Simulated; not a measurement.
## Cr: geometry relaxation (part 1 of 2)

Cr (2 atoms in the cell), computed with DFT, PBE, PAW with the program's default frozen-core files, scalar-relativistic, no spin polarisation.

Its volume is 0.45 times that of the source entry. It belongs to a series of runs on one base structure; here: shape and atoms relaxed at 0.45 of the volume.

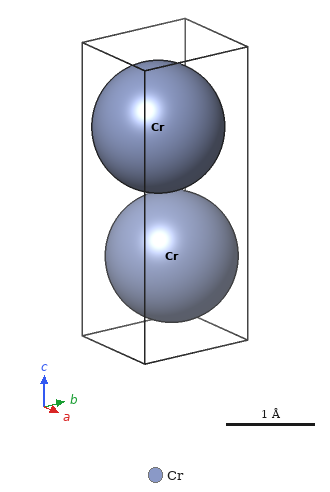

The structure as given in the input (spheres-only view of the cell of the calculation, seen slightly off an axis). An atom can appear more than once, as a periodic image.

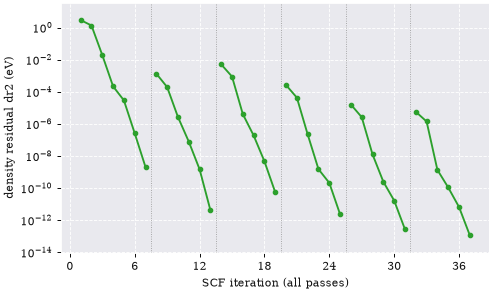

Convergence of the self-consistent field: density residual dr2 against the SCF iteration. The dotted lines part the SCF passes of the relaxation: geometry steps, rejected trials and re-solves on a re-selected basis. The 6 passes take 6 to 7 iterations each, 37 in all.

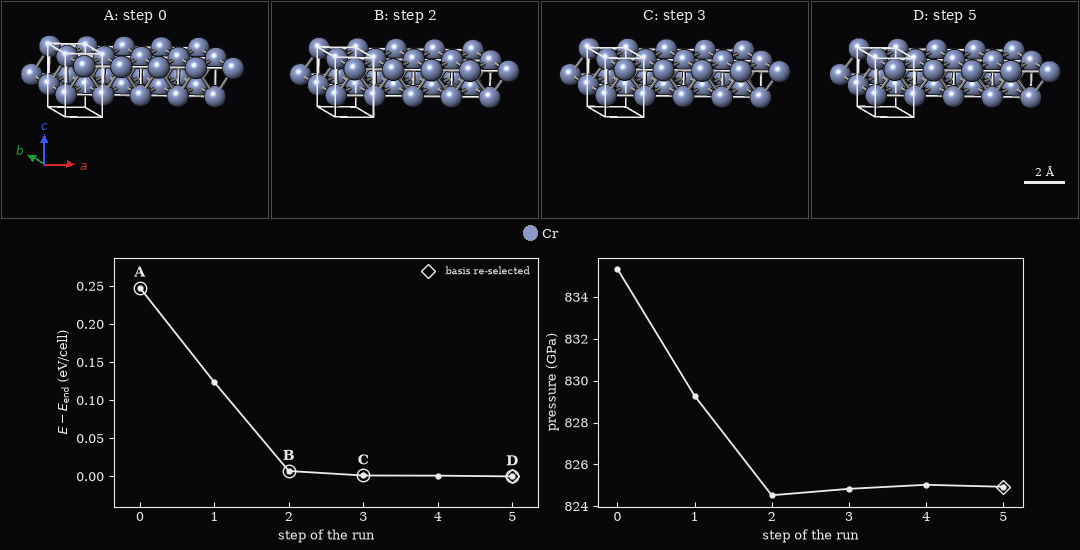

Frames of the relaxation (ball-and-stick view of the cell of the calculation, repeated 5 × 3 × 1, seen slightly off an axis) above the curves, on which the letters mark them (the first geometry is step 0 here and step 1 in the log).

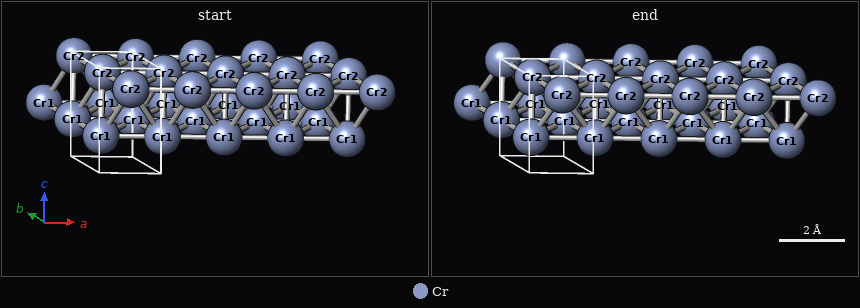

Before (left) and after (right) the relaxation, at one scale (ball-and-stick view of the cell of the calculation, repeated 5 × 3 × 1, seen slightly off an axis). No atom moves by more than 0.005 Å relative to the cell. The drawn cell changes at constant volume: a = b 1.908 → 1.981 Å (+3.8 %), c 3.406 → 3.158 Å (−7.3 %). Distances before and after: Cr1–Cr2 2.028 → 1.950 Å, Cr1–Cr1 1.908 → 1.981 Å. The space group stays P6_3/mmc (No. 194). Over 4 geometry steps the energy falls by 0.247 eV per cell of the calculation. All forces vanish by symmetry, so only the cell relaxes. Pressure: 835.35 GPa at the start and 824.93 GPa at the end. A last SCF at the same geometry on a re-selected plane-wave basis shifts the energy by −1.0 meV per cell of the calculation. (Atoms are counted from 1 in the order of the input.)

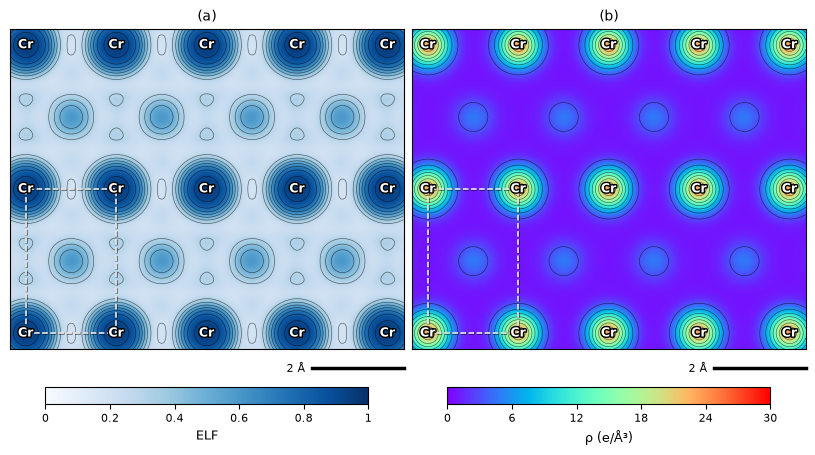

(a) ELF; (b) valence pseudo-density on the (010) plane of the conventional cell. Away from the nuclei the density in this plane falls to 0.76 e/Å³ at its lowest. The strong features right at Cr lie inside the PAW spheres (semicore, d or f shells) and say nothing about bonding. The plotted fields are those of the smooth pseudo-waves, so they aren't physical inside the PAW spheres.

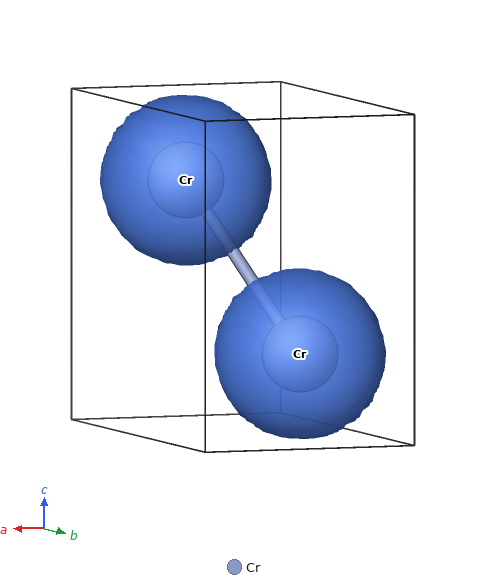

Isosurface of the valence charge density (pseudo) at 1.5 e/Å³ (blue), seen at an oblique angle. Sticks mark near contacts. The outline is the cell set on symmetry axes. At this value the density breaks into separate islands; it holds about 75 % of the electrons treated as valence (semicore included). It is pinched off along the Cr–Cr (1.95 Å) contacts. On the grid the lowest density along these lines, outside the cores, is 1 e/Å³ (Cr–Cr, 1.95 Å).

These pictures come from the run below.

Input file
```yaml
crystal:
  lattice:
    - [1.9077532934, 0.0, 0.0]
    - [-0.9538766467, 1.6521628163, 0.0]
    - [0.0, 0.0, 3.4058762399]
  atoms:
    - { symbol: Cr, position: [0.3333333333, 0.6666666667, 0.25] }
    - { symbol: Cr, position: [0.6666666667, 0.3333333333, 0.75] }
kpoints:
  mp_grid: { grid: [17, 17, 9] }
scf:
  occupations: { method: fermi_dirac, width: 0.1 }
hamiltonian:
  xc: pbe
  pseudopotentials: { kind: paw }
output:
  forces: true
  stress: true
  write_density: true
  write_potential: true
  elf: true
  volumetric_format: npy
relax:
  f_tol: 0.005
  max_steps: 30
  cell: { stress_tol: 0.64, fix: [volume] }
```

Launched with:
```bash
dft run input.yaml --threads 1 --pin off --max-ram 2048MiB --backend cpu --events-out ev --progress --plain --runs-dir out
```

The program's output
```
Engine: dft, aarch64-unknown-linux-gnu
Pseudopotentials: kind: paw
Pseudopotential: Cr, paw, valence charge 14, recommended cutoff 420 eV (normal), Cr.paw
Functional definition: PBE
  parameter kappa = 0.804
  parameter beta = 0.06672455060314922
  exchange = pbe_x(kappa = kappa, mu = beta*pi^2/3)
  correlation = pbe_c(beta = beta)
Crystal: 2 atoms, lattice volume = 10.735 Å³
Basis set: ecut = 420 eV, 209 PW (Γ), exchange–correlation on 30×30×48 points (8 copies of the dense FFT grid, shifted against one another)
Bands: 18, of which v1, the nominal top of the filled ones, is band 14 counted from 1 (13 counted from 0)
Symmetry: 24 space group operations
Space group: P63/mmc (ITA 194), of the structure as read, at distance tolerance 2.2e-5 Å
k-points: 165 of 2601
Non-local potential: Cr, projectors of the file, l = 0: 3, l = 1: 2, l = 2: 3, l = 3: 1
PAW form: soft (Blöchl's): semilocal exchange-correlation on the pseudo side does not see the compensation charge
PAW one-centre angular grid: Cr, 590 points (default); XC on 64 Gauss nodes
Initial density: superposition of atomic densities (neutral atoms: chi_scale 0, normalization atom), corrected by the library's trained network
Initial wavefunctions: pseudopotential atomic-orbital guess
Functional: x = pbe(κ = 0.804, μ = 0.2195149727645171), c = pbe(β = 0.06672455060314922)
SCF iter   1: F=—  HF=-6736.334341 eV  |F-HF|=—  |Δ(HF+E_count)|=         —  Δρ=2.51e-1  dr2=2.94e0  ethr=1.77e-3  ⟨swp⟩=4.9  Hψ=27144  notcnv=0  defer=123
automatic band count: the SCF goes on with 22 bands, as 18 were too few: the levels above may hold too much charge
preconditioner: auto → none  [metal: Δε(μ)=0.017 eV  Ē_g=35.125 eV  σ=0.100 eV  W_gap=0.04  n_scr=2 (ndim 8)  ℏωp=55.5 eV  f_vac=0.000  D(μ)=1.59/eV (n_scr^D=22)  sad-step TF]
SCF iter   2: F=—  HF=-6736.584627 eV  |F-HF|=—  |Δ(HF+E_count)|=   2.50e-1  Δρ=1.63e-1  dr2=1.35e0  ethr=1.77e-3  ⟨swp⟩=2.0  Hψ=5841  notcnv=0  defer=290
SCF iter   3: F=—  HF=-6736.266231 eV  |F-HF|=—  |Δ(HF+E_count)|=   3.18e-1  Δρ=2.05e-2  dr2=1.95e-2  ethr=1.77e-3  ⟨swp⟩=3.0  Hψ=6282  notcnv=0  defer=290
SCF iter   4: F=—  HF=-6736.270050 eV  |F-HF|=—  |Δ(HF+E_count)|=   3.82e-3  Δρ=2.62e-3  dr2=2.19e-4  ethr=6.95e-5  ⟨swp⟩=2.2  Hψ=7132  notcnv=0  defer=297
SCF iter   5: F=—  HF=-6736.271391 eV  |F-HF|=—  |Δ(HF+E_count)|=   1.34e-3  Δρ=1.01e-3  dr2=2.93e-5  ethr=7.83e-7  ⟨swp⟩=2.5  Hψ=5968  notcnv=0  defer=297
SCF iter   6: F=—  HF=-6736.271416 eV  |F-HF|=—  |Δ(HF+E_count)|=   2.53e-5  Δρ=7.17e-5  dr2=2.61e-7  ethr=1.05e-7  ⟨swp⟩=2.2  Hψ=4524  notcnv=0  defer=297
SCF iter   7: F=-6736.271416 eV  HF=-6736.271416 eV  |F-HF|=6.51e-10  |Δ(HF+E_count)|=   1.30e-7  Δρ=6.90e-6  dr2=2.05e-9  ethr=3.57e-10  ⟨swp⟩=8.3  Hψ=19044  notcnv=0
SCF 1 converged in 7 iterations: F = -6736.271416 eV  dr2 = 2.05e-9
  greatest PAW one-centre occupation: 1.005 electrons in one spin orbital (limit 2), on the Cr atom at site 1 (counted from 0), in its partial waves of l = 1
relax step   1: F+E_penalty+E_count = -6736.27141626 eV  Δ(F+E_penalty+E_count) = +0.000e0 eV  max|allowed force component| = 1.480e-16 eV/Å  Δτ_max = 0.0000 Å  P = +835.345 GPa  Ω = 10.735 Å³  fix = [volume]  reactions: volume +835.345 GPa  (7 SCF iters, accepted)
Bands: 22, of which v1, the nominal top of the filled ones, is band 14 counted from 1 (13 counted from 0)
Initial density: handed on by an earlier stage of this run
Initial wavefunctions: those handed on with the density
iter 1 solved again at ethr=4.92e-6 eV; its pass at ethr=3.10e-3 eV (dr2=1.38e-3 eV) is discarded
SCF iter   1: F=—  HF=-6736.395870 eV  |F-HF|=—  |Δ(HF+E_count)|=         —  Δρ=6.97e-3  dr2=1.35e-3  ethr=4.92e-6  ⟨swp⟩=2.1  Hψ=19997  notcnv=0
preconditioner: auto → none  [metal: Δε(μ)=0.012 eV  Ē_g=35.047 eV  σ=0.100 eV  W_gap=0.03  n_scr=2 (ndim 8)  ℏωp=55.5 eV  f_vac=0.000  D(μ)=1.60/eV (n_scr^D=22)]
SCF iter   2: F=—  HF=-6736.395527 eV  |F-HF|=—  |Δ(HF+E_count)|=   3.43e-4  Δρ=3.05e-3  dr2=1.97e-4  ethr=4.83e-6  ⟨swp⟩=1.0  Hψ=3630  notcnv=0
SCF iter   3: F=—  HF=-6736.395535 eV  |F-HF|=—  |Δ(HF+E_count)|=   7.52e-6  Δρ=3.58e-4  dr2=2.70e-6  ethr=7.04e-7  ⟨swp⟩=1.1  Hψ=3705  notcnv=0
iter 4 did not close the SCF: its close was put off for the readings that it lacked (scf_convergence_deferred on its scf_iter line)
SCF iter   4: F=-6736.395535 eV  HF=-6736.395535 eV  |F-HF|=9.63e-8  |Δ(HF+E_count)|=   4.56e-7  Δρ=4.33e-5  dr2=7.92e-8  ethr=9.63e-9  ⟨swp⟩=2.8  Hψ=6112  notcnv=0
iter 5 did not close the SCF: its close was put off for the readings that it lacked (scf_convergence_deferred on its scf_iter line)
SCF iter   5: F=-6736.395535 eV  HF=-6736.395535 eV  |F-HF|=3.37e-11  |Δ(HF+E_count)|=   3.62e-8  Δρ=6.83e-6  dr2=1.50e-9  ethr=2.83e-10  ⟨swp⟩=2.0  Hψ=5871  notcnv=0
SCF iter   6: F=-6736.395535 eV  HF=-6736.395535 eV  |F-HF|=8.19e-12  |Δ(HF+E_count)|=  6.28e-11  Δρ=3.43e-7  dr2=4.30e-12  ethr=5.36e-12  ⟨swp⟩=4.3  Hψ=16310  notcnv=0
SCF 2 converged in 6 iterations: F = -6736.395535 eV  dr2 = 4.30e-12
relax step   2: F+E_penalty+E_count = -6736.39553493 eV  Δ(F+E_penalty+E_count) = -1.241e-1 eV  max|allowed force component| = 5.875e-16 eV/Å  Δτ_max = 0.0000 Å  P = +829.284 GPa  Ω = 10.735 Å³  energy of the carried Pulay correction = -2.651e-4 eV  fix = [volume]  reactions: volume +829.284 GPa  (6 SCF iters, dr2 threshold 2.00e-7 eV, accepted)
iter 1 solved again at ethr=1.78e-5 eV; its pass at ethr=3.10e-3 eV (dr2=4.99e-3 eV) is discarded
SCF iter   1: F=—  HF=-6736.513147 eV  |F-HF|=—  |Δ(HF+E_count)|=         —  Δρ=1.50e-2  dr2=5.10e-3  ethr=1.78e-5  ⟨swp⟩=1.6  Hψ=19914  notcnv=0
preconditioner: auto → none  [metal: Δε(μ)=0.010 eV  Ē_g=35.041 eV  σ=0.100 eV  W_gap=0.03  n_scr=2 (ndim 8)  ℏωp=55.5 eV  f_vac=0.000  D(μ)=1.54/eV (n_scr^D=22)]
SCF iter   2: F=—  HF=-6736.512167 eV  |F-HF|=—  |Δ(HF+E_count)|=   9.79e-4  Δρ=6.88e-3  dr2=8.93e-4  ethr=1.78e-5  ⟨swp⟩=1.0  Hψ=3630  notcnv=0
SCF iter   3: F=—  HF=-6736.512128 eV  |F-HF|=—  |Δ(HF+E_count)|=   3.93e-5  Δρ=4.72e-4  dr2=4.09e-6  ethr=3.19e-6  ⟨swp⟩=1.1  Hψ=3764  notcnv=0
SCF iter   4: F=—  HF=-6736.512119 eV  |F-HF|=—  |Δ(HF+E_count)|=   8.74e-6  Δρ=6.12e-5  dr2=1.91e-7  ethr=1.46e-8  ⟨swp⟩=2.3  Hψ=5922  notcnv=0
iter 5 did not close the SCF: its close was put off for the readings that it lacked (scf_convergence_deferred on its scf_iter line)
SCF iter   5: F=-6736.512119 eV  HF=-6736.512119 eV  |F-HF|=4.22e-10  |Δ(HF+E_count)|=   9.83e-8  Δρ=1.25e-5  dr2=4.68e-9  ethr=6.82e-10  ⟨swp⟩=2.0  Hψ=5795  notcnv=0
SCF iter   6: F=-6736.512119 eV  HF=-6736.512119 eV  |F-HF|=1.82e-11  |Δ(HF+E_count)|=  7.05e-10  Δρ=1.22e-6  dr2=5.49e-11  ethr=1.67e-11  ⟨swp⟩=4.7  Hψ=17562  notcnv=0
SCF 3 converged in 6 iterations: F = -6736.512119 eV  dr2 = 5.49e-11
relax step   3: F+E_penalty+E_count = -6736.51211912 eV  Δ(F+E_penalty+E_count) = -1.166e-1 eV  max|allowed force component| = 8.512e-16 eV/Å  Δτ_max = 0.0000 Å  P = +824.525 GPa  Ω = 10.735 Å³  energy of the carried Pulay correction = -7.988e-4 eV  fix = [volume]  reactions: volume +824.525 GPa  (6 SCF iters, dr2 threshold 2.00e-7 eV, accepted)
Basis set: ecut = 420 eV, 221 PW (Γ), exchange–correlation on 30×30×48 points (8 copies of the dense FFT grid, shifted against one another)
iter 1 solved again at ethr=9.16e-7 eV; its pass at ethr=3.10e-3 eV (dr2=2.56e-4 eV) is discarded
```

Timing: the run behind this (2 atoms in its input) took 13 s (wall time) on one thread of Arm Neoverse V2, with a peak memory of 0.33 GiB. The host was shared with other jobs. The program was a development build.
